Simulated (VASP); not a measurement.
Consider Ta.

```yaml
crystal:
  lattice:
    - [5.26021, 0.00000, 0.00000]
    - [0.00000, 5.26021, 0.00000]
    - [0.00000, 0.00000, 5.26021]
  atoms:
    - { symbol: Ta, position: [0.50000, 0.50000, 0.50000] }
    - { symbol: Ta, position: [0.00000, 0.00000, 0.00000] }
    - { symbol: Ta, position: [0.25000, 0.00000, 0.50000] }
    - { symbol: Ta, position: [0.50000, 0.25000, 0.00000] }
    - { symbol: Ta, position: [0.50000, 0.75000, 0.00000] }
    - { symbol: Ta, position: [0.75000, 0.00000, 0.50000] }
    - { symbol: Ta, position: [0.00000, 0.50000, 0.75000] }
    - { symbol: Ta, position: [0.00000, 0.50000, 0.25000] }
```

Space group Pm-3n; a generated structure, not necessarily the stable one.

The calculation used VASP 6.6.1, Kohn-Sham DFT of a periodic cell, PBEsol, VASP PAW PBE potentials, recommended.

> What can the converged valence pseudo-density and electron localisation function tell about the bonding?

Ta–Ta (2.63 Å): ρ is about 0.43 e/Å³ halfway; the ELF is about 0.30 at the midpoint; no localised pair shows between them.
Ta–Ta (2.94 Å): ρ is about 0.28 e/Å³ halfway; the ELF is about 0.30 at the midpoint.

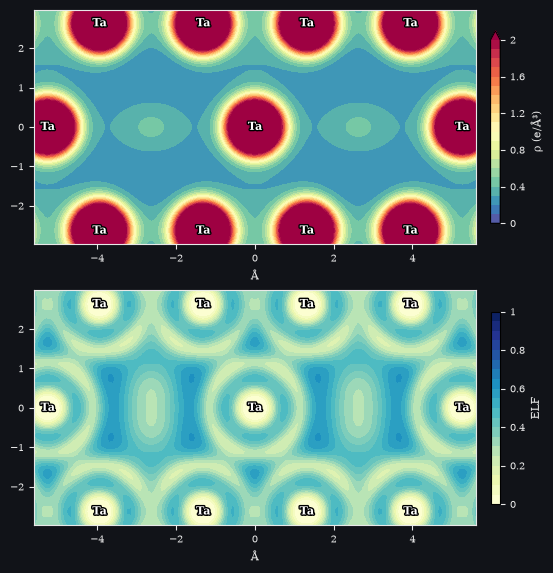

Computed valence pseudo-density and electron localisation function on the (010) plane of the conventional cell, in this order. 

Cost: the PBEsol single point behind this (8 atoms in its input) took 46 s of wall time on one MPI rank of AMD EPYC 9R45 (Zen 5). Command: `mpirun -np 1 vasp_std > vasp.out`. The host was shared with other jobs, which can slow a run.
